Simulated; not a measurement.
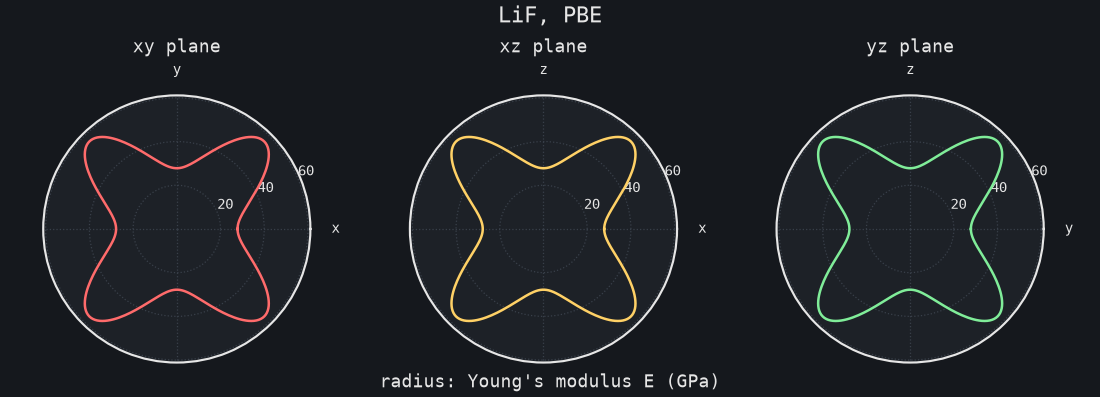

Plotted: Young's modulus as a function of direction in the xy, xz and yz planes for LiF, space group F-43m (No. 216) (cell built by us, not taken from a database).

The given structure:
```xyz
2
Lattice="0.0000 2.1821 2.1821 2.1821 0.0000 2.1821 2.1821 2.1821 0.0000" Properties=species:S:1:pos:R:3 pbc="T T T"
Li    3.2731    3.2731    3.2731
F     0.0000    0.0000    0.0000
```

Calculation: elastic stress-strain coefficients at zero temperature from small strains of the given cell, Voigt order xx yy zz yz xz xy, Cartesian axes of the cell vectors; plane waves with PAW datasets, Γ-centred k mesh. Level: PBE, no spin polarisation.

| setting | value |
| --- | --- |
| wave cutoff | 420 eV |
| k mesh | 12×12×12 |
| occupations | fixed |
| ions | relaxed |
| strain amplitude | 0.002 |

Question: Between which limits does E lie over all directions?

Answer: Over all directions E runs from 28 to 86 GPa, a ratio of 3.1, a strong anisotropy.

Question: What is E along the Cartesian axes and along their diagonal?

Answer: E is 28 GPa along x, y and z alike, and 86 GPa along the body diagonal x + y + z.

Time and hardware: the PBE elastic-constant run behind this (2 atoms in its input) needed 55 s (wall time) on one thread of Arm Neoverse V2, with a peak memory of 0.37 GiB. The command was `dft run input.yaml --threads 1 --pin off --max-ram 2560MiB --backend cpu --events-out ev --progress --plain --runs-dir out`. The host was shared, and the program was a development build.
